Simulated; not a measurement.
**Two runs on MgO**

System: MgO (R-3m, 2 atoms in the cell).
Method of the first run: DFT, PBE, plane waves, PAW, no spin polarisation.

The structure was built on a prototype by a generator. The geometry comes from this level: r2SCAN (a point of a series of strains). Text and figures count atoms from 1; the logs count them from 0 in places.

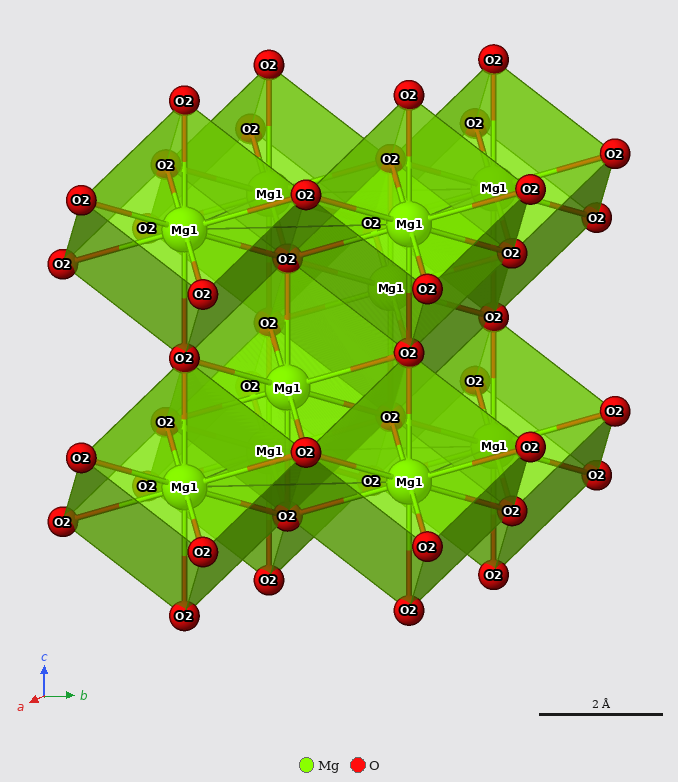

Figure 1. The structure as given in the input (polyhedral view of the cell 3 times as large as that of the calculation, set on its symmetry axes, seen slightly off an axis; polyhedra are completed across the faces of the cell; atoms are numbered from 1 in the order of the input).

### Input file, the first run
```yaml
crystal:
  lattice:
    - [2.57149426, -0.0518548678, -0.0518548678]
    - [-0.0518548678, 2.57149426, -0.0518548678]
    - [-0.0518548678, -0.0518548678, 2.57149426]
  atoms:
    - { symbol: Mg, position: [0.0, 0.0, 0.0] }
    - { symbol: O, position: [0.5, 0.5, 0.5] }
kpoints:
  mp_grid: { grid: [10, 10, 10] }
  band_path:
    path:
      - [0.0, 0.0, 0.0]
      - [0.0, 0.5, 0.0]
      - [0.5, 0.5, 0.0]
      - [0.5, 0.5, 0.5]
      - [0.0, 0.5, 0.5]
    npoints: 1
hamiltonian:
  xc: pbe
scf:
  occupations: { method: fermi_dirac, width: 0.02 }
  n_extra_bands: 4
output:
  forces: true
  stress: true
  eigenvalues: true
```

Command:
```bash
dft run input.yaml --threads 4 --pin off --max-ram 3686MiB --backend cpu --events-out ev --progress --plain --runs-dir out
```

Hardware: 4 threads of an x86-64 CPU, shared host.

### Output, shortened to warnings, some set-up lines, iterations and results (the first run)
```
Basis set: ecut = 420 eV, 341 PW (Γ), exchange–correlation on 36×36×36 points (8 copies of the dense FFT grid, shifted against one another)
Symmetry: 12 space group operations
k-points: 116 of 1000
Initial density: superposition of atomic densities (neutral atoms: chi_scale 0, normalization atom), corrected by the library's trained network
[...]
SCF iter   1: F=—  HF=-2492.553324 eV  |F-HF|=—  |Δ(HF+E_count)|=         —  Δρ=2.05e-3  dr2=4.58e-4  ethr=1.77e-3  ⟨swp⟩=6.0  Hψ=8286  notcnv=0
SCF iter   2: F=—  HF=-2492.553889 eV  |F-HF|=—  |Δ(HF+E_count)|=   5.65e-4  Δρ=1.29e-3  dr2=2.27e-4  ethr=2.86e-6  ⟨swp⟩=2.7  Hψ=3443  notcnv=0
SCF iter   3: F=—  HF=-2492.553963 eV  |F-HF|=—  |Δ(HF+E_count)|=   7.35e-5  Δρ=6.57e-4  dr2=4.26e-5  ethr=1.42e-6  ⟨swp⟩=2.1  Hψ=2104  notcnv=0
SCF iter   4: F=—  HF=-2492.553813 eV  |F-HF|=—  |Δ(HF+E_count)|=   1.50e-4  Δρ=1.41e-4  dr2=1.43e-6  ethr=2.66e-7  ⟨swp⟩=2.5  Hψ=1964  notcnv=0
SCF iter   5: F=-2492.553812 eV  HF=-2492.553813 eV  |F-HF|=4.82e-9  |Δ(HF+E_count)|=   2.78e-7  Δρ=7.12e-6  dr2=7.06e-9  ethr=8.94e-9  ⟨swp⟩=2.1  Hψ=1799  notcnv=0
SCF iter   6: F=-2492.553813 eV  HF=-2492.553813 eV  |F-HF|=1.82e-9  |Δ(HF+E_count)|=  5.68e-10  Δρ=3.97e-6  dr2=1.70e-9  ethr=4.41e-11  ⟨swp⟩=1.8  Hψ=4307  notcnv=0
SCF 1 converged in 6 iterations: F = -2492.553813 eV  dr2 = 1.70e-9
NSCF: frozen V_eff on 5 k-points
SCF converged after 6 iterations
Free energy (F): -2492.553813 eV
Harris-Foulkes:  -2492.553813 eV  (|F-HF|=1.82e-9)
Internal energy: -2492.553813 eV  (E = F + TS)
E sigma→0 (E₀):  -2492.553813 eV
Fermi energy:    12.757587 eV
--- Per-component energies (eV) ---
  E_band       = -272.579543
  E_kinetic    = 257.419491
  E_local      = -1500.003639  (includes V_loc(G=0)·N_el)
  E_nonlocal   = 143.015049
  E_hartree    = 512.737736
  E_xc         = -105.817962
  E_vxc        = -135.676195  (∫ρ·V_xc dr)
  E_paw        = -450.155118  (= ΣΔE_a)
  E_vpaw       = -62.813266  (= ΣTr[D̂ρ^β])
  E_aug_tail   = 0.002458  (compensation charges beyond the density's cutoff)
  E_ewald      = -1349.751827
  E_smearing   = -0.000000  (= −TS)
  E_closure    = 0.000000  (closes the sum)
  Σ components = -2492.553813   (vs F -2492.553813, Δ=0.00e0)
--- Forces (eV/Å), atoms counted from 1 ---
  atom   1  Mg     0.00000000     0.00000000     0.00000000
  atom   2  O      0.00000000     0.00000000     0.00000000
  max |Σ_I F_I| component: 3.29e-30 eV/Å
--- Stress (GPa, compression-positive) ---
       18.033994      -1.238646      -1.238646
       -1.238646      18.033994      -1.238646
       -1.238646      -1.238646      18.033994
  P = ⅓ Tr σ = 18.0340 GPa (180.340 kbar)
```

For the second run the input was changed thus:
```diff
-  xc: pbe
+  xc: r2scan
-  occupations: { method: fermi_dirac, width: 0.02 }
+  occupations: { method: fixed }
```

What does this change do to the results?

The total energies belong to different methods, so their difference says nothing on which is more stable or more accurate. The gap on the mesh goes from 3.26 to 4.14 eV. The pressure goes from 18.03 to 11.52 GPa. The functional changes from PBE to r2SCAN. The number of SCF iterations is the same. The default cutoff goes from 420 to 500 eV with the change. The plane waves at Γ go from 341 to 443.

### Output, shortened to warnings, some set-up lines, iterations and results (the second run)
```
Basis set: ecut = 500 eV, 443 PW (Γ), exchange–correlation on 80×80×80 points (64 copies of the dense FFT grid, shifted against one another)
Symmetry: 12 space group operations
k-points: 116 of 1000
Initial density: superposition of atomic densities (neutral atoms: chi_scale 0, normalization atom), corrected by the library's trained network
[...]
SCF iter   1: F=—  HF=-2496.576777 eV  |F-HF|=—  |Δ(HF+E_count)|=         —  Δρ=9.78e-3  dr2=1.05e-2  dr2_τ=7.46e-2  ethr=1.77e-3  ⟨swp⟩=4.4  Hψ=7439  notcnv=0  defer=179
SCF iter   2: F=—  HF=-2496.690519 eV  |F-HF|=—  |Δ(HF+E_count)|=   1.14e-1  Δρ=4.79e-3  dr2=2.05e-3  dr2_τ=1.81e-4  ethr=6.56e-5  ⟨swp⟩=2.9  Hψ=3602  notcnv=0  defer=223
SCF iter   3: F=—  HF=-2496.690545 eV  |F-HF|=—  |Δ(HF+E_count)|=   2.58e-5  Δρ=1.22e-3  dr2=8.93e-5  dr2_τ=1.26e-5  ethr=1.28e-5  ⟨swp⟩=2.8  Hψ=2281  notcnv=0  defer=227
SCF iter   4: F=—  HF=-2496.690551 eV  |F-HF|=—  |Δ(HF+E_count)|=   6.35e-6  Δρ=6.28e-4  dr2=5.98e-5  dr2_τ=6.74e-6  ethr=5.58e-7  ⟨swp⟩=2.0  Hψ=2273  notcnv=0  defer=225
SCF iter   5: F=—  HF=-2496.690533 eV  |F-HF|=—  |Δ(HF+E_count)|=   1.81e-5  Δρ=5.35e-5  dr2=2.69e-7  dr2_τ=3.32e-8  ethr=3.74e-7  ⟨swp⟩=2.1  Hψ=1859  notcnv=0  defer=225
SCF iter   6: F=-2496.690533 eV  HF=-2496.690533 eV  |F-HF|=4.34e-8  |Δ(HF+E_count)|=   1.42e-7  Δρ=2.09e-5  dr2=5.36e-8  dr2_τ=6.08e-9  ethr=6.25e-10  ⟨swp⟩=7.0  Hψ=6475  …
SCF 1 converged in 6 iterations: F = -2496.690533 eV  dr2 = 5.36e-8
NSCF: frozen V_eff on 5 k-points
SCF converged after 6 iterations
Free energy (F): -2496.690533 eV
Harris-Foulkes:  -2496.690533 eV  (|F-HF|=4.34e-8)
Internal energy: -2496.690533 eV  (E = F + TS)
E sigma→0 (E₀):  -2496.690533 eV
Fermi energy:    10.788647 eV
--- Per-component energies (eV) ---
  E_band       = -292.596023
  E_kinetic    = 258.221013
  E_local      = -1502.354852  (includes V_loc(G=0)·N_el)
  E_nonlocal   = 142.716784
  E_hartree    = 514.387648
  E_xc         = -103.710789
  E_vxc        = -149.678270  (∫ρ·V_xc dr)
  E_paw        = -456.141403  (= ΣΔE_a)
  E_vpaw       = -79.907903  (= ΣTr[D̂ρ^β])
  E_aug_tail   = 0.001041  (compensation charges beyond the density's cutoff)
  E_vtau       = 9.632387  (kinetic-family band-sum trace: ∫τ·v_τ [+ j·A + Jᵃ·Aᵃ] dr)
  E_ewald      = -1349.751827
  E_core_change = -0.058149  (= ΣΔE_core)
  E_smearing   = -0.000000  (= −TS)
  E_closure    = 0.000000  (closes the sum)
  Σ components = -2496.690533   (vs F -2496.690533, Δ=0.00e0)
--- Forces (eV/Å), atoms counted from 1 ---
  atom   1  Mg    -0.00000000     0.00000000     0.00000000
  atom   2  O      0.00000000    -0.00000000     0.00000000
  max |Σ_I F_I| component: 5.52e-30 eV/Å
--- Stress (GPa, compression-positive) ---
       11.516834      -1.476205      -1.476205
       -1.476205      11.516834      -1.476205
       -1.476205      -1.476205      11.516834
  P = ⅓ Tr σ = 11.5168 GPa (115.168 kbar)
```

### The two runs side by side

```tsv
quantity	the first run	the second run
outcome	converged	converged
free energy per atom (eV)	−1246.2769	−1248.3453
gap on the mesh (eV)	3.26	4.14
pressure (GPa)	18.03	11.52
largest force (eV/Å)	0.000	0.000
SCF iterations	6	6
irreducible k-points	116	116
plane waves at Γ	341	443
wall time (shared host)	1.4 s	2.8 s
```

For the first run: The cell is under a pressure of 18.0 GPa at this level, so it is not at its volume of zero pressure. For the second run: The cell is under a pressure of 11.5 GPa at this level, so it is not at its volume of zero pressure.
